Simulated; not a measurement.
**Two runs on Na4F**

System: Na4F (Im-3m, 5 atoms in the cell).
Method of the first run: DFT PBE, scalar-relativistic, plane waves, PAW, no spin polarisation.

The structure was made by a generator, so it may or may not be a known phase. Text and figures count atoms from 1; the logs count them from 0 in places.

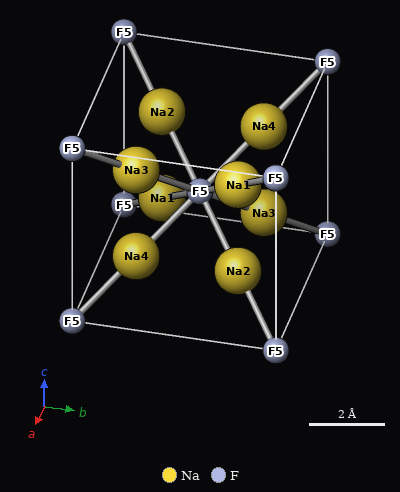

Fig. 1: The input geometry (ball-and-stick view of the cell 2 times as large as that of the calculation, set on its symmetry axes, seen at an oblique angle; atoms are numbered from 1 in the order of the input). Near neighbours in the crystal (not all of them lie inside the picture): Na has 2 F at 2.46 Å; F has 8 Na at 2.46 Å.

Input file, the first run:
```yaml
crystal:
  lattice:
    - [-2.83850542, 2.83850542, 2.83850542]
    - [2.83850542, -2.83850542, 2.83850542]
    - [2.83850542, 2.83850542, -2.83850542]
  atoms:
    - { symbol: Na, position: [0.5, 0.5, 0.5] }
    - { symbol: Na, position: [0.0, 0.0, 0.5] }
    - { symbol: Na, position: [0.0, 0.5, 0.0] }
    - { symbol: Na, position: [0.5, 0.0, 0.0] }
    - { symbol: F, position: [0.0, 0.0, 0.0] }
basis:
  ecutwfc: 420
kpoints:
  mp_grid: { grid: [4, 4, 4] }
hamiltonian:
  xc: pbe
scf:
  occupations: { method: gaussian, width: 0.1 }
  lower_state_search: "off"
output:
  forces: true
  stress: true
  eigenvalues: true
```

Command:
```bash
dft run input.yaml --threads 1 --pin off --max-ram 2048MiB --backend cpu --events-out ev --progress --plain --runs-dir out
```

Hardware: 1 thread of Arm Neoverse V1, 24 GiB of memory available, shared host.

Output, shortened to warnings, some set-up lines, iterations and results (the first run):
```
Basis set: ecut = 420 eV, 1745 PW (Γ), exchange–correlation on 72×72×72 points (8 copies of the dense FFT grid, shifted against one another)
Symmetry: 48 space group operations
k-points: 8 of 64
Initial density: superposition of atomic densities (neutral atoms: chi_scale 0, normalization atom), corrected by the library's trained network
[...]
SCF iter   1: F=—  HF=-6754.543034 eV  |F-HF|=—  |Δ(HF+E_count)|=         —  Δρ=3.45e-3  dr2=1.82e-2  ethr=1.77e-3  ⟨swp⟩=5.2  Hψ=857  notcnv=0
SCF iter   2: F=—  HF=-6754.536692 eV  |F-HF|=—  |Δ(HF+E_count)|=   6.34e-3  Δρ=2.12e-3  dr2=4.69e-3  ethr=4.24e-5  ⟨swp⟩=2.0  Hψ=324  notcnv=0
SCF iter   3: F=—  HF=-6754.535554 eV  |F-HF|=—  |Δ(HF+E_count)|=   1.14e-3  Δρ=8.17e-4  dr2=1.80e-3  ethr=1.09e-5  ⟨swp⟩=2.0  Hψ=234  notcnv=0
SCF iter   4: F=—  HF=-6754.534928 eV  |F-HF|=—  |Δ(HF+E_count)|=   6.26e-4  Δρ=1.35e-4  dr2=9.25e-6  ethr=4.19e-6  ⟨swp⟩=2.0  Hψ=237  notcnv=0
SCF iter   5: F=—  HF=-6754.534948 eV  |F-HF|=—  |Δ(HF+E_count)|=   2.00e-5  Δρ=4.01e-5  dr2=8.61e-7  ethr=2.15e-8  ⟨swp⟩=2.5  Hψ=349  notcnv=0
SCF iter   6: F=-6754.534948 eV  HF=-6754.534948 eV  |F-HF|=2.04e-8  |Δ(HF+E_count)|=   4.98e-8  Δρ=8.64e-6  dr2=3.37e-8  ethr=2.33e-10  ⟨swp⟩=7.5  Hψ=1011  notcnv=0
SCF 1 converged in 6 iterations: F = -6754.534948 eV  dr2 = 3.37e-8
SCF converged after 6 iterations
Free energy (F): -6754.534948 eV
Harris-Foulkes:  -6754.534948 eV  (|F-HF|=2.04e-8)
Internal energy: -6754.514837 eV  (E = F + TS)
E sigma→0 (E₀):  -6754.524892 eV
Entropy (-TS):   -0.020111 eV (-4.022 meV/atom)
Fermi energy:    5.350191 eV
--- Per-component energies (eV) ---
  E_band       = -896.208304
  E_kinetic    = 694.028403
  E_local      = -5762.610823  (includes V_loc(G=0)·N_el)
  E_nonlocal   = 535.382340
  E_hartree    = 2083.514635
  E_xc         = -237.800382
  E_vxc        = -305.430228  (∫ρ·V_xc dr)
  E_paw        = -1252.828934  (= ΣΔE_a)
  E_vpaw       = -224.612573  (= ΣTr[D̂ρ^β])
  E_aug_tail   = 0.002050  (compensation charges beyond the density's cutoff)
  E_ewald      = -2814.202125
  E_smearing   = -0.020111  (= −TS)
  E_closure    = 0.000000  (closes the sum)
  Σ components = -6754.534948   (vs F -6754.534948, Δ=0.00e0)
--- Forces (eV/Å), atoms counted from 1 ---
  atom   1  Na     0.00000000     0.00000000     0.00000000
  atom   2  Na     0.00000000     0.00000000    -0.00000000
  atom   3  Na     0.00000000    -0.00000000    -0.00000000
  atom   4  Na     0.00000000    -0.00000000     0.00000000
  atom   5  F     -0.00000000     0.00000000     0.00000000
  max |Σ_I F_I| component: 5.48e-29 eV/Å
--- Stress (GPa, compression-positive) ---
        8.111587      -0.000000       0.000000
        0.000000       8.111587      -0.000000
        0.000000      -0.000000       8.111587
  P = ⅓ Tr σ = 8.1116 GPa (81.116 kbar)
```

The input of the second run differs as follows (lines with − go, lines with + come):
```diff
-    - { symbol: F, position: [0.0, 0.0, 0.0] }
+    - { symbol: F, position: [0.0, 0.0, 0.0], spin: 1.0 }
+  populations: true
+magnetization:
+  spin_polarized: true
```

Predict how the results change.

With the same functional and potentials, the second run lies 0.47 meV per atom lower. With spin allowed, the absolute moment of the cell comes to 0.27 μB. The SCF takes 15 iterations against 6. The two runs start from different initial densities, which also moves the count.

Output, shortened to warnings, some set-up lines, iterations and results (the second run):
```
Basis set: ecut = 420 eV, 1745 PW (Γ), exchange–correlation on 72×72×72 points (8 copies of the dense FFT grid, shifted against one another)
Symmetry: 48 space group operations
k-points: 8 of 64
Initial density: superposition of atomic densities (chi_scale 0.1, normalization cell, long waves kept (reshape's long-wave potential 0.04 eV rms))
[...]
SCF iter   1: F=—  HF=-6775.827832 eV  |F-HF|=—  |Δ(HF+E_count)|=         —  Δρ=2.24e-1 (↑2.24e-1 ↓1.75e-1)  dr2=1.75e2  dr2_m=5.35e-1  M=0.352 μB ∫|m|=0.574 μB  β_m=0.30  …
SCF iter   2: F=—  HF=-6755.078286 eV  |F-HF|=—  |Δ(HF+E_count)|=    2.07e1  Δρ=4.84e-2 (↑3.11e-2 ↓4.84e-2)  dr2=2.29e0  dr2_m=5.63e-1  M=0.114 μB ∫|m|=0.228 μB  β_m=0.30  …
SCF iter   3: F=—  HF=-6754.930338 eV  |F-HF|=—  |Δ(HF+E_count)|=   1.48e-1  Δρ=3.08e-2 (↑2.35e-2 ↓3.08e-2)  dr2=1.37e0  dr2_m=3.17e-1  M=0.130 μB ∫|m|=0.212 μB  β_m=0.30  …
SCF iter   4: F=—  HF=-6754.630330 eV  |F-HF|=—  |Δ(HF+E_count)|=   3.00e-1  Δρ=2.33e-2 (↑2.33e-2 ↓9.02e-3)  dr2=4.98e-1  dr2_m=1.82e-1  M=0.133 μB ∫|m|=0.193 μB  β_m=0.30  …
SCF iter   5: F=—  HF=-6754.511840 eV  |F-HF|=—  |Δ(HF+E_count)|=   1.18e-1  Δρ=1.25e-2 (↑1.25e-2 ↓1.21e-2)  dr2=9.97e-2  dr2_m=1.07e-1  M=0.132 μB ∫|m|=0.175 μB  β_m=0.30  …
[... 6 lines ...]
SCF iter  12: F=—  HF=-6754.537278 eV  |F-HF|=—  |Δ(HF+E_count)|=   2.47e-5  Δρ=1.20e-5 (↑8.75e-6 ↓1.20e-5)  dr2=7.41e-7  dr2_m=8.79e-9  M=0.266 μB ∫|m|=0.267 μB  β_m=0.96  …
SCF iter  13: F=—  HF=-6754.537278 eV  |F-HF|=—  |Δ(HF+E_count)|=   6.60e-8  Δρ=4.93e-6 (↑4.93e-6 ↓4.38e-6)  dr2=1.14e-7  dr2_m=7.47e-9  M=0.267 μB ∫|m|=0.268 μB  β_m=0.98  …
SCF iter  14: F=-6754.537278 eV  HF=-6754.537278 eV  |F-HF|=5.62e-9  |Δ(HF+E_count)|=   1.66e-9  Δρ=1.90e-6 (↑1.90e-6 ↓1.27e-6)  dr2=5.53e-9  dr2_m=9.38e-10  M=0.266 μB …
SCF iter  15: F=-6754.537278 eV  HF=-6754.537278 eV  |F-HF|=4.46e-11  |Δ(HF+E_count)|=   9.82e-9  Δρ=3.60e-7 (↑3.60e-7 ↓2.82e-7)  dr2=2.71e-10  dr2_m=6.87e-12  M=0.266 μB …
SCF 1 converged in 15 iterations: F = -6754.537278 eV  dr2 = 2.71e-10
SCF converged after 15 iterations
Magnetization: 0.2663 μB (21.6332 up, 21.3668 down)
Absolute magnetization: 0.2674 μB (∫|ρ↑−ρ↓|, with the PAW one-centre terms)
Spin contamination: 0.0002 ħ² per cell (⟨S²⟩ above its minimum at these occupations)
Per-site moments (μB) at R_I (Å): [(0.00890832429712616, 1.0140148435311747), (0.008908324297125814, 1.0140148435311747), (0.008908324297126055, 1.0140148435311747), (0.008908324297125928, 1.0140148435311747), (0.01063484468764759, 1.0140148435311747)]
Free energy (F): -6754.537278 eV
Harris-Foulkes:  -6754.537278 eV  (|F-HF|=4.46e-11)
Internal energy: -6754.527015 eV  (E = F + TS)
E sigma→0 (E₀):  -6754.532147 eV
Entropy (-TS):   -0.010263 eV (-2.053 meV/atom)
Fermi energy:    5.325739 eV
--- Per-component energies (eV) ---
  E_band       = -896.236245
  E_kinetic    = 694.028318
  E_local      = -5762.605250  (includes V_loc(G=0)·N_el)
  E_nonlocal   = 535.381452
  E_hartree    = 2083.509967
  E_xc         = -237.813511
  E_vxc        = -305.448352  (∫ρ·V_xc dr)
  E_paw        = -1252.827916  (= ΣΔE_a)
  E_vpaw       = -224.613885  (= ΣTr[D̂ρ^β])
  E_aug_tail   = 0.002050  (compensation charges beyond the density's cutoff)
  E_ewald      = -2814.202125
  E_smearing   = -0.010263  (= −TS)
  E_closure    = 0.000000  (closes the sum)
  Σ components = -6754.537278   (vs F -6754.537278, Δ=0.00e0)
--- Forces (eV/Å), atoms counted from 1 ---
  atom   1  Na     0.00000000     0.00000000    -0.00000000
  atom   2  Na     0.00000000    -0.00000000     0.00000000
  atom   3  Na     0.00000000    -0.00000000    -0.00000000
  atom   4  Na     0.00000000    -0.00000000     0.00000000
  atom   5  F     -0.00000000     0.00000000     0.00000000
  max |Σ_I F_I| component: 7.61e-29 eV/Å
--- Stress (GPa, compression-positive) ---
        8.102296       0.000000       0.000000
        0.000000       8.102296       0.000000
       -0.000000      -0.000000       8.102296
  P = ⅓ Tr σ = 8.1023 GPa (81.023 kbar)
--- Löwdin populations: 5 sites ---
  site symbol       q [e]    m [muB]
     0     Na      8.6997     0.0522
     1     Na      8.6997     0.0522
     2     Na      8.6997     0.0522
     3     Na      8.6997     0.0522
     4      F      7.8029     0.0086
  spilling = 0.009260 (of n_electrons = 43.000000)
```

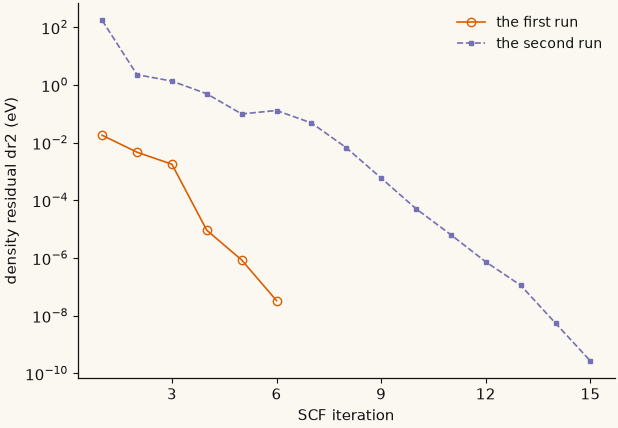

Fig. 2: Convergence of the two runs: density residual dr2 against the SCF iteration. The first run takes 6 iterations in all, and the second run takes 15.

The two runs side by side:

| quantity | the first run | the second run |
| --- | --- | --- |
| outcome | converged | converged |
| free energy per atom (eV) | −1350.9070 | −1350.9075 |
| energy per atom, smearing taken to zero (eV) | −1350.9050 | −1350.9064 |
| gap on the mesh (eV) | 0.00 | 0.00 |
| pressure (GPa) | 8.11 | 8.10 |
| largest force (eV/Å) | 0.000 | 0.000 |
| SCF iterations | 6 | 15 |
| irreducible k-points | 8 | 8 |
| plane waves at Γ | 1745 | 1745 |
| net moment of the cell (μB) | – | 0.27 |
| absolute moment of the cell (μB) | – | 0.27 |
| wall time (shared host) | 1.3 s | 5 s |

For both runs: The cell is under a pressure of 8.1 GPa at this level, so it is not at its volume of zero pressure. For the first run: The cell holds an odd number of electrons but the run has no spin polarisation.
